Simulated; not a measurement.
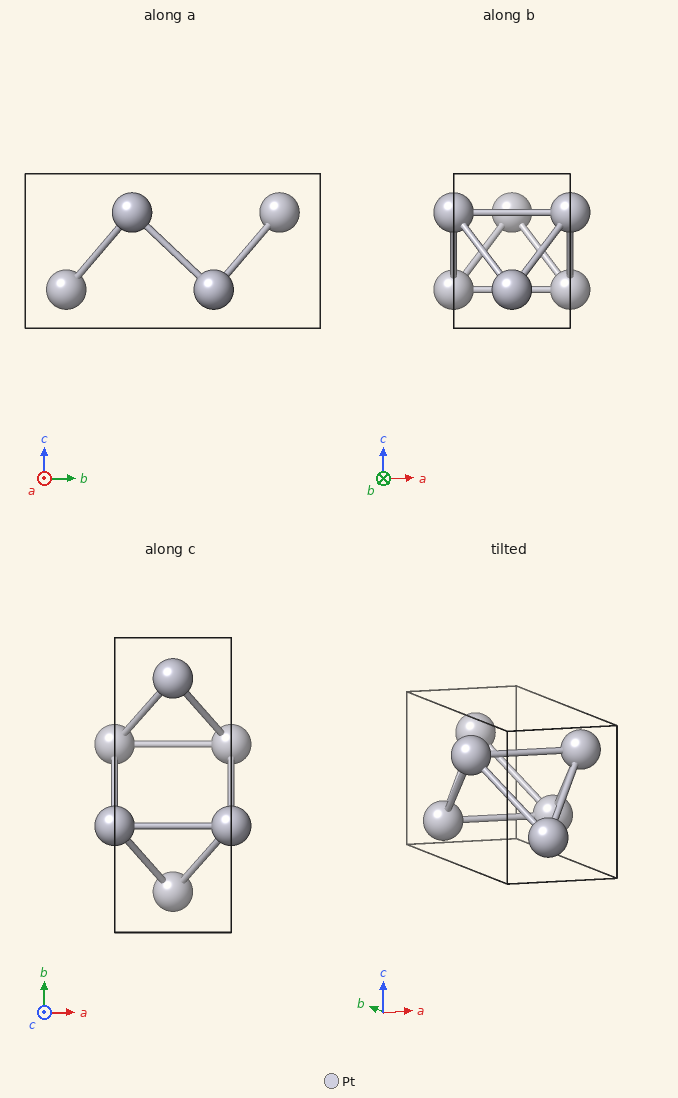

An orthographic ball-and-stick view of the structure, along the a axis, along the b axis, along the c axis and slightly off an axis. One drawn cell (a repeat of the simulation cell) is outlined, and atoms on its boundary appear in each equivalent place.

Lattice parameters: a = 2.8100 Å, b = 7.1071 Å, c = 3.7182 Å, α = 90.000°, β = 89.965°, γ = 90.000°.

> Write down what is shown as a CIF in P1 with every atom of the cell, with free fractional coordinates to two decimals.

```cif
data_structure
_symmetry_space_group_name_H-M 'P 1'
_symmetry_Int_Tables_number 1
_cell_length_a 2.8100
_cell_length_b 7.1071
_cell_length_c 3.7182
_cell_angle_alpha 90.000
_cell_angle_beta 89.965
_cell_angle_gamma 90.000
_cell_volume 74.26
loop_
_atom_site_label
_atom_site_type_symbol
_atom_site_fract_x
_atom_site_fract_y
_atom_site_fract_z
_atom_site_occupancy
Pt1 Pt 0.00 0.36 0.75 1
Pt2 Pt 0.00 0.64 0.25 1
Pt3 Pt 0.50 0.86 0.75 1
Pt4 Pt 0.50 0.14 0.25 1
```

Origin of the cell: a structure type filled with this element by a generator (whether the element takes this form wasn't checked). Earlier steps of the study may have refined or changed the cell and positions. The program was used for an electronic-structure calculation on it.

At this level of theory the cell isn't at rest (stretched, at -6 GPa), so its distances can differ from those at equilibrium, the more so the softer the solid.

Run time: the BLYP equation of state behind this (2 atoms in its input) took 7.5 s of wall time on 2 threads (processor not recorded). The program was a development build.
